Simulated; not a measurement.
# Be in Ag(111), 2x2: scattering by a point defect, part 2 of 3

How strong a scatterer is Be in Ag(111), 2x2, and does relaxation matter?

unnamed code; plane-wave DFT, PBE, PAW files; ballistic transport by layer matching (Landauer), zero bias; PAW set soft_1 (the session's first sound run).

So far, resistivity per at.% scaled from this dense plane, with the factor 3/4 for isotropic scattering (µΩ cm): step 3 (resistance at ideal sites) 0.806.

### Step 4. Relaxing the neighbours

The neighbours of the defect are let go while the lead's layers stay on their sites, since a lead must repeat to 0.01 Å.

This step: plane-wave DFT, PBE, PAW files; relaxation with the lead's layers held; PAW set soft_1.

Input file input.yaml:

```yaml
crystal:
  lattice:
    - [5.7787594586, 0.0, 0.0]
    - [-2.8893797293, 5.0045524935, 0.0]
    - [-1.4446898646, 0.8340920822, 25.9508553696]
  atoms:
    - { symbol: Ag, position: [0.0075757576, 0.9924242424, 0.0454545455] }
    - { symbol: Ag, position: [0.0075757576, 0.4924242424, 0.0454545455] }
    - { symbol: Ag, position: [0.5075757576, 0.9924242424, 0.0454545455] }
    - { symbol: Ag, position: [0.5075757576, 0.4924242424, 0.0454545455] }
    - { symbol: Ag, position: [0.1893939394, 0.3106060606, 0.1363636364] }
    - { symbol: Ag, position: [0.1893939394, 0.8106060606, 0.1363636364] }
    - { symbol: Ag, position: [0.6893939394, 0.3106060606, 0.1363636364] }
    - { symbol: Ag, position: [0.6893939394, 0.8106060606, 0.1363636364] }
    - { symbol: Ag, position: [0.3712121212, 0.1287878788, 0.2272727273] }
    - { symbol: Ag, position: [0.3712121212, 0.6287878788, 0.2272727273] }
    - { symbol: Ag, position: [0.8712121212, 0.1287878788, 0.2272727273] }
    - { symbol: Ag, position: [0.8712121212, 0.6287878788, 0.2272727273] }
    - { symbol: Ag, position: [0.053030303, 0.946969697, 0.3181818182] }
    - { symbol: Ag, position: [0.053030303, 0.446969697, 0.3181818182] }
    - { symbol: Ag, position: [0.553030303, 0.946969697, 0.3181818182] }
    - { symbol: Ag, position: [0.553030303, 0.446969697, 0.3181818182] }
    - { symbol: Ag, position: [0.2348484848, 0.2651515152, 0.4090909091] }
    - { symbol: Ag, position: [0.2348484848, 0.7651515152, 0.4090909091] }
    - { symbol: Ag, position: [0.7348484848, 0.2651515152, 0.4090909091] }
    - { symbol: Ag, position: [0.7348484848, 0.7651515152, 0.4090909091] }
    - { symbol: Be, position: [0.4166666667, 0.0833333333, 0.5] }
    - { symbol: Ag, position: [0.4166666667, 0.5833333333, 0.5] }
    - { symbol: Ag, position: [0.9166666667, 0.0833333333, 0.5] }
    - { symbol: Ag, position: [0.9166666667, 0.5833333333, 0.5] }
    - { symbol: Ag, position: [0.0984848485, 0.9015151515, 0.5909090909] }
    - { symbol: Ag, position: [0.0984848485, 0.4015151515, 0.5909090909] }
    - { symbol: Ag, position: [0.5984848485, 0.9015151515, 0.5909090909] }
    - { symbol: Ag, position: [0.5984848485, 0.4015151515, 0.5909090909] }
    - { symbol: Ag, position: [0.2803030303, 0.2196969697, 0.6818181818] }
    - { symbol: Ag, position: [0.2803030303, 0.7196969697, 0.6818181818] }
    - { symbol: Ag, position: [0.7803030303, 0.2196969697, 0.6818181818] }
    - { symbol: Ag, position: [0.7803030303, 0.7196969697, 0.6818181818] }
    - { symbol: Ag, position: [0.4621212121, 0.0378787879, 0.7727272727] }
    - { symbol: Ag, position: [0.4621212121, 0.5378787879, 0.7727272727] }
    - { symbol: Ag, position: [0.9621212121, 0.0378787879, 0.7727272727] }
    - { symbol: Ag, position: [0.9621212121, 0.5378787879, 0.7727272727] }
    - { symbol: Ag, position: [0.1439393939, 0.8560606061, 0.8636363636] }
    - { symbol: Ag, position: [0.1439393939, 0.3560606061, 0.8636363636] }
    - { symbol: Ag, position: [0.6439393939, 0.8560606061, 0.8636363636] }
    - { symbol: Ag, position: [0.6439393939, 0.3560606061, 0.8636363636] }
    - { symbol: Ag, position: [0.3257575758, 0.1742424242, 0.9545454545] }
    - { symbol: Ag, position: [0.3257575758, 0.6742424242, 0.9545454545] }
    - { symbol: Ag, position: [0.8257575758, 0.1742424242, 0.9545454545] }
    - { symbol: Ag, position: [0.8257575758, 0.6742424242, 0.9545454545] }
kpoints:
  mp_grid: { grid: [4, 4, 1] }
hamiltonian:
  xc: pbe
  pseudopotentials: { kind: paw, paw: { folder: soft_1 } }
scf:
  occupations: { method: fermi_dirac, width: 0.1 }
relax:
  f_tol: 0.03
  max_steps: 40
  constraints:
    - { sites: [0, 1, 2, 3, 4, 5, 6, 7, 8, 9, 10, 11, 32, 33, 34, 35, 36, 37, 38, 39, 40, 41, 42, 43] }
```

Launch:

```
$ dft run input.yaml --threads 4 --pin off --max-ram 15360MiB --backend cpu --events-out ev --progress --plain --runs-dir out
```

Numbers of over 12 decimals in the logs are rounded to 6 here.

The program printed:

```text
[...]
Crystal: 44 atoms, lattice volume = 750.501 Å³
Basis set: ecut = 420 eV, 14721 PW (Γ), exchange–correlation on 80×80×360 points (8 copies of the dense FFT grid, shifted against one another)
Bands: 492, of which v1, the nominal top of the filled ones, is band 410 counted from 1 (409 counted from 0)
Symmetry: 4 space group operations
[...]
k-points: 7 of 16
[...]
SCF iter   1: F=—  HF=-326499.512131 eV  |F-HF|=—  |Δ(HF+E_count)|=         —  Δρ=7.20e-2  dr2=1.13e2  ethr=3.10e-3  ⟨swp⟩=5.4  Hψ=11648  notcnv=0  defer=24
[...]
SCF iter   9: F=-326487.484514 eV  HF=-326487.484523 eV  |F-HF|=9.51e-6  |Δ(HF+E_count)|=   6.37e-6  Δρ=3.25e-5  dr2=1.15e-5  ethr=2.75e-9  ⟨swp⟩=2.0  Hψ=9866  notcnv=0
SCF 1 converged in 9 iterations: F = -326487.484514 eV  dr2 = 1.15e-5
[...]
relax step   1: F+E_penalty+E_count = -326487.48451369 eV  Δ(F+E_penalty+E_count) = +0.000e0 eV  max|allowed force component| = 3.576e-1 eV/Å  Δτ_max = 0.0000 Å  (9 SCF iters, dr2 threshold 2.25e-5 eV, accepted)
[...]
iter 1 solved again at ethr=4.50e-5 eV; its pass at ethr=3.10e-3 eV (dr2=3.69e-1 eV) is discarded
[...]
SCF iter   8: F=-326487.543014 eV  HF=-326487.543017 eV  |F-HF|=2.72e-6  |Δ(HF+E_count)|=   5.98e-7  Δρ=6.14e-6  dr2=2.83e-6  ethr=9.76e-10  ⟨swp⟩=3.0  Hψ=7443  notcnv=0
SCF 2 converged in 8 iterations: F = -326487.543014 eV  dr2 = 2.83e-6
[...]
relax step   2: F+E_penalty+E_count = -326487.54301400 eV  Δ(F+E_penalty+E_count) = -5.850e-2 eV  max|allowed force component| = 2.751e-1 eV/Å  Δτ_max = 0.1616 Å  (8 SCF iters, dr2 threshold 7.99e-6 eV, accepted)
SCF iter   1: F=—  HF=-326487.609178 eV  |F-HF|=—  |Δ(HF+E_count)|=         —  Δρ=2.01e-3  dr2=3.28e-2  ethr=5.91e-5  ⟨swp⟩=5.3  Hψ=7286  notcnv=0  defer=375
[...]
SCF iter  10: F=-326487.600499 eV  HF=-326487.600499 eV  |F-HF|=1.90e-7  |Δ(HF+E_count)|=   3.93e-7  Δρ=2.36e-6  dr2=2.04e-7  ethr=5.78e-10  ⟨swp⟩=2.0  Hψ=9091  notcnv=0
SCF 3 converged in 10 iterations: F = -326487.600499 eV  dr2 = 2.04e-7
relax step   3: F+E_penalty+E_count = -326487.60049922 eV  Δ(F+E_penalty+E_count) = -5.749e-2 eV  max|allowed force component| = 1.299e-1 eV/Å  Δτ_max = 0.0750 Å  (10 SCF iters, dr2 threshold 4.73e-6 eV, accepted)
[...]
relax step   4: F+E_penalty+E_count = -326487.60802967 eV  Δ(F+E_penalty+E_count) = -7.530e-3 eV  max|allowed force component| = 1.135e-2 eV/Å  Δτ_max = 0.0281 Å  (6 SCF iters, dr2 threshold 3.77e-6 eV, accepted)
[...]
SCF iter   3: F=-326487.608031 eV  HF=-326487.608031 eV  |F-HF|=1.43e-8  |Δ(HF+E_count)|=   3.20e-8  Δρ=1.26e-6  dr2=1.70e-8  ethr=1.22e-11  ⟨swp⟩=2.0  Hψ=9065  notcnv=0
SCF 5 converged in 3 iterations: F = -326487.608031 eV  dr2 = 1.70e-8
relax step   5: F+E_penalty+E_count = -326487.60803101 eV  Δ(F+E_penalty+E_count) = -1.334e-6 eV  max|allowed force component| = 1.136e-2 eV/Å  Δτ_max = 0.0000 Å  (3 SCF iters, accepted)
SCF converged after 3 iterations
Free energy (F): -326487.608031 eV
[...]
Internal energy: -326487.129476 eV  (E = F + TS)
E sigma→0 (E₀):  -326487.368754 eV
Entropy (-TS):   -0.478555 eV (-10.876 meV/atom)
Fermi energy:    16.835442 eV
[...]
--- Forces (eV/Å), atoms counted from 1 ---
  atom   1  Ag     0.00568626    -0.00061042     0.00123610
  atom   2  Ag    -0.00278850     0.00160994    -0.00686903
  atom   3  Ag    -0.00589786     0.00340513     0.00345548
  atom   4  Ag     0.00337177    -0.00461924     0.00123610
  atom   5  Ag    -0.00247856     0.00143100     0.00803265
  atom   6  Ag     0.00000977    -0.00253007     0.00504236
  atom   7  Ag     0.00219599     0.00125658     0.00504236
  atom   8  Ag    -0.00006633     0.00003830    -0.00168334
  atom   9  Ag    -0.00083689     0.00048318     0.05283240
  atom  10  Ag    -0.02148619    -0.01372168     0.09741882
  atom  11  Ag     0.00114023     0.02546842     0.09741882
  atom  12  Ag     0.02017788    -0.01164970     0.09883784
  atom  13  Ag    -0.00058873    -0.00019786     0.00224198
  atom  14  Ag     0.00013773    -0.00007952    -0.01136121
  atom  15  Ag     0.00045076    -0.00026024     0.00214592
  atom  16  Ag    -0.00012302     0.00060879     0.00224198
  atom  17  Ag     0.00201852    -0.00116539    -0.00618774
  atom  18  Ag     0.00034833     0.00314606    -0.00584737
  atom  19  Ag    -0.00255041    -0.00187469    -0.00584737
  atom  20  Ag    -0.00029147     0.00016828     0.00571526
  atom  21  Be     0.00000000     0.00000000     0.00000000
  atom  22  Ag     0.00000000     0.00000000     0.00000000
  atom  23  Ag     0.00000000     0.00000000     0.00000000
  atom  24  Ag     0.00000000     0.00000000     0.00000000
  atom  25  Ag     0.00255041     0.00187469     0.00584737
  atom  26  Ag     0.00029147    -0.00016828    -0.00571526
  atom  27  Ag    -0.00201852     0.00116539     0.00618774
  atom  28  Ag    -0.00034833    -0.00314606     0.00584737
  atom  29  Ag    -0.00045076     0.00026024    -0.00214592
  atom  30  Ag     0.00012302    -0.00060879    -0.00224198
  atom  31  Ag     0.00058873     0.00019786    -0.00224198
  atom  32  Ag    -0.00013773     0.00007952     0.01136121
  atom  33  Ag     0.00083689    -0.00048318    -0.05283240
  atom  34  Ag     0.02148619     0.01372168    -0.09741882
  atom  35  Ag    -0.00114023    -0.02546842    -0.09741882
  atom  36  Ag    -0.02017788     0.01164970    -0.09883784
  atom  37  Ag    -0.00219599    -0.00125658    -0.00504236
  atom  38  Ag     0.00006633    -0.00003830     0.00168334
  atom  39  Ag     0.00247856    -0.00143100    -0.00803265
  atom  40  Ag    -0.00000977     0.00253007    -0.00504236
  atom  41  Ag     0.00589786    -0.00340513    -0.00345548
  atom  42  Ag    -0.00337177     0.00461924    -0.00123610
  atom  43  Ag    -0.00568626     0.00061042    -0.00123610
  atom  44  Ag     0.00278850    -0.00160994     0.00686903
  max |Σ_I F_I| component: 3.30e-17 eV/Å
--- Relaxed structure (5 steps of the walk, 5 accepted, 0 SCFs on fresh bases) ---
  F+E_penalty+E_count = -326487.60803101 eV   max|allowed force component| = 1.136e-2 eV/Å
  atoms:
    - { symbol: Ag, position: [0.00757576, 0.992424, 0.045455] }
    - { symbol: Ag, position: [0.00757576, 0.492424, 0.045455] }
    - { symbol: Ag, position: [0.507576, 0.992424, 0.0454545455] }
    - { symbol: Ag, position: [0.507576, 0.492424, 0.045455] }
    - { symbol: Ag, position: [0.189394, 0.310606, 0.136364] }
    - { symbol: Ag, position: [0.189394, 0.810606, 0.1363636364] }
    - { symbol: Ag, position: [0.689394, 0.310606, 0.1363636364] }
    - { symbol: Ag, position: [0.689394, 0.810606, 0.136364] }
    - { symbol: Ag, position: [0.371212, 0.128788, 0.2272727273] }
    - { symbol: Ag, position: [0.371212, 0.628788, 0.2272727273] }
    - { symbol: Ag, position: [0.871212, 0.128788, 0.2272727273] }
    - { symbol: Ag, position: [0.871212, 0.628788, 0.2272727273] }
    - { symbol: Ag, position: [0.054396, 0.947567, 0.318985] }
    - { symbol: Ag, position: [0.053298, 0.446702, 0.320655] }
    - { symbol: Ag, position: [0.552562, 0.947438, 0.319041] }
    - { symbol: Ag, position: [0.552433, 0.445604, 0.318985] }
    - { symbol: Ag, position: [0.238533, 0.261467, 0.412702] }
    - { symbol: Ag, position: [0.238689, 0.771361, 0.412754] }
    - { symbol: Ag, position: [0.728639, 0.261311, 0.412754] }
    - { symbol: Ag, position: [0.734925, 0.765075, 0.408933] }
    - { symbol: Be, position: [0.416667, 0.083333, 0.500000] }
    - { symbol: Ag, position: [0.416667, 0.583333, 0.500000] }
    - { symbol: Ag, position: [0.916667, 0.083333, 0.500000] }
    - { symbol: Ag, position: [0.916667, 0.583333, 0.500000] }
    - { symbol: Ag, position: [0.104694, 0.905356, 0.587246] }
    - { symbol: Ag, position: [0.098409, 0.401591, 0.591067] }
    - { symbol: Ag, position: [0.594801, 0.905199, 0.587298] }
    - { symbol: Ag, position: [0.594644, 0.395306, 0.587246] }
    - { symbol: Ag, position: [0.280772, 0.219228, 0.680959] }
    - { symbol: Ag, position: [0.280901, 0.721063, 0.681015] }
    - { symbol: Ag, position: [0.778937, 0.219099, 0.681015] }
    - { symbol: Ag, position: [0.780036, 0.719964, 0.679345] }
    - { symbol: Ag, position: [0.462121, 0.037879, 0.772727] }
    - { symbol: Ag, position: [0.462121, 0.537879, 0.772727] }
    - { symbol: Ag, position: [0.962121, 0.037879, 0.772727] }
    - { symbol: Ag, position: [0.962121, 0.537879, 0.772727] }
    - { symbol: Ag, position: [0.143939, 0.856061, 0.863636] }
    - { symbol: Ag, position: [0.143939, 0.356061, 0.863636] }
    - { symbol: Ag, position: [0.643939, 0.856061, 0.863636] }
    - { symbol: Ag, position: [0.643939, 0.356061, 0.863636] }
    - { symbol: Ag, position: [0.325758, 0.174242, 0.954545] }
    - { symbol: Ag, position: [0.325758, 0.674242, 0.954545] }
    - { symbol: Ag, position: [0.825758, 0.174242, 0.954545] }
    - { symbol: Ag, position: [0.825758, 0.674242, 0.954545] }
```

The job ended after 4.4 min (4 threads of Arm Neoverse V1, shared host; peak memory 6.4 GiB).

Step by step:

```csv
step,energy less that of the first step (eV),largest force component (eV/Å)
1,0.0000,0.3576
2,-0.0585,0.2751
3,-0.1160,0.1299
4,-0.1235,0.0114
5,-0.1235,0.0114
```

The run keeps the 4 symmetry operations that it works with, so distortions that break them were not tested.

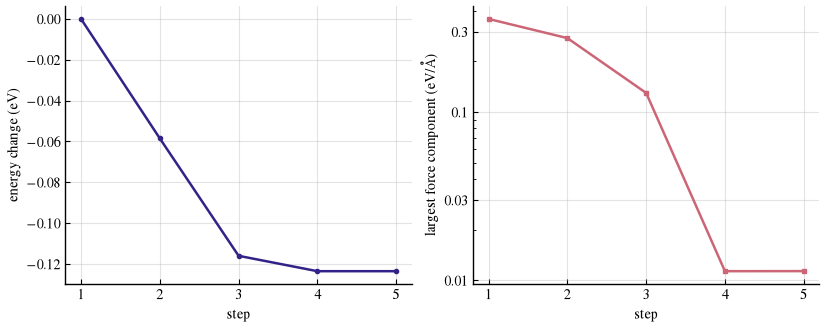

Energy and largest force along the relaxation.

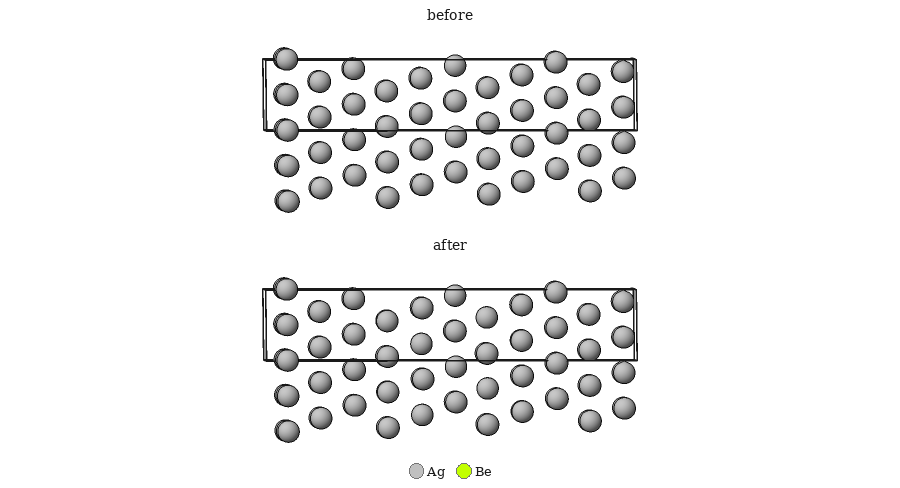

Before and after, at one scale.

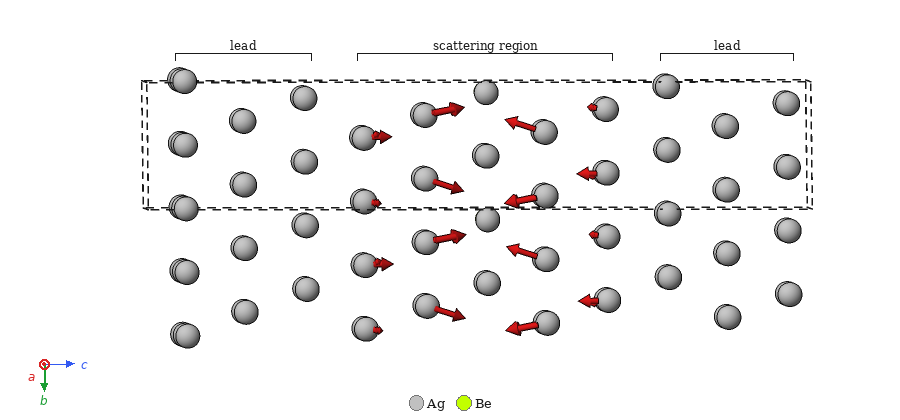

Displacements in the relaxation, exaggerated; the longest in the cell stands for 0.10 Å. Be lies hidden behind other atoms in this view. 1×2×1 cells are drawn. Some periodic images of atoms are drawn too.

The atoms that moved most (Å):

```csv
atom,dx,dy,dz,length
Ag19,-0.030,-0.016,0.095,0.101
Ag18,-0.001,0.034,0.095,0.101
Ag25,0.030,0.016,-0.095,0.101
Ag28,0.001,-0.034,-0.095,0.101
Ag17,0.027,-0.015,0.094,0.099
Ag27,-0.027,0.015,-0.094,0.099
Ag32,0.001,-0.001,-0.064,0.064
Ag14,-0.001,0.001,0.064,0.064
```

Numbers from this step:

```
free energy             : -326487.6080 eV
energy at zero smearing : -326487.3688 eV
Fermi energy            : 16.84 eV
```

The largest force component on a free atom ends at 0.011 eV/Å, under the tolerance of 0.03, after 5 steps.

[end of part 2 of 3]

[Logs are printed without paths, hosts, clocks, repeated set-up lines and the standing remarks that a program may print on its own settings, such as how far it seeks lower states.]

[Hosts, paths, dates, database ids (printed as entryN), source tags and the programs' standing remarks are cut or masked in the printed files.]
